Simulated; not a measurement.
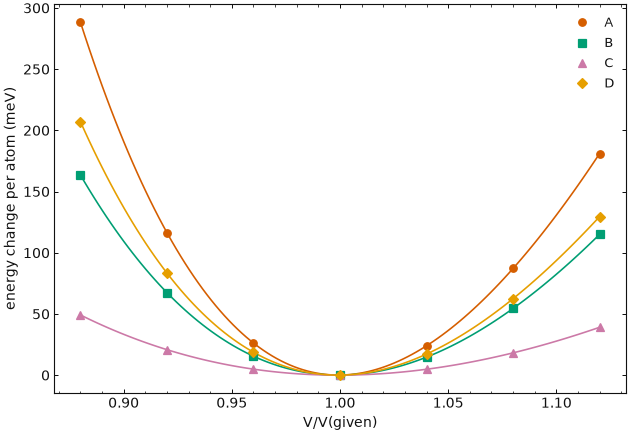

The figure shows the energy change per atom against V/V(given), with one curve for each element, for Ir, La, Nb and Rh (all in space group P6_3/mmc (No. 194)). The labels are replaced by letters.

Method: plane-wave DFT, scalar-relativistic PAW made under PBE with cores redone for the functional, no dispersion; the given relaxed cell is scaled uniformly, energy at zero smearing counts from the unscaled cell, pressure at the given Fermi-Dirac smearing is positive in compression. Level: PBE, spin-polarised.

```csv
setting,value
wave cutoff,420 eV
smearing width,0.05 eV
```

Which letter stands for which compound?

Answer. A: Ir; B: Nb; C: La; D: Rh.

Run times: 28 timed runs behind this (PBE equation of state) needed 3.1 to 13 s of wall time each (median 6.7 s), on 2 threads of Arm Neoverse V2 or Intel Xeon 6975P-C (Granite Rapids). Shared hosts; development build.
